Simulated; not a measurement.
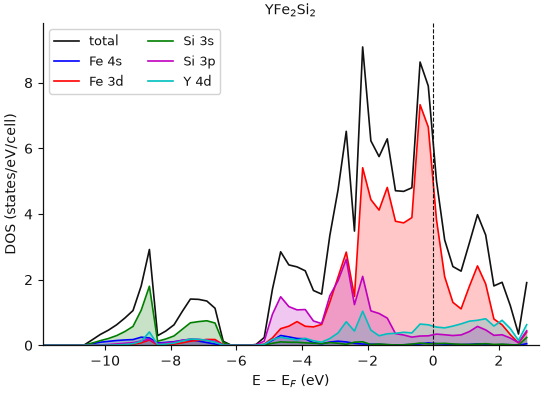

Density of states. Energies are counted from the Fermi level. The partial curves are projected on Löwdin-orthogonalised atomic shells.

Structure: YFe₂Si₂, space group I4/mmm (No. 139), 5 atoms in the cell, a structure borrowed from another compound.

DFT with PBEsol, PAW plane waves, no spin polarisation, 7×7×7 k mesh, 420 eV cutoff, Gaussian smearing of 0.016 eV.

**Metal or insulator, and how many states lie at the Fermi level?**

It is a metal. The density of states at the Fermi level isn't well fixed here: it changes fast, and within 0.3 eV it runs from 3.6 to 8.3 per eV and cell.

**Where is the centre of the Fe 3d band?**

Over the range shown, the centre of the Fe 3d weight lies 1.1 eV below the Fermi level, and about 70 % of the shell is filled.

**Which states dominate at the Fermi level?**

By projected weight, the states within 0.3 eV of the Fermi level are Fe 3d (85 %).

The run has no spin polarisation, so a magnetic state may lie lower. The structure was built from a prototype or by substitution, so it need not be a known phase. The atoms aren't at rest in this cell (largest force 0.8 eV/Å), so the relaxed material can differ.

Cost: the run behind this (5 atoms in its input) needed 54 s on one thread (processor not recorded). The program was a development build.
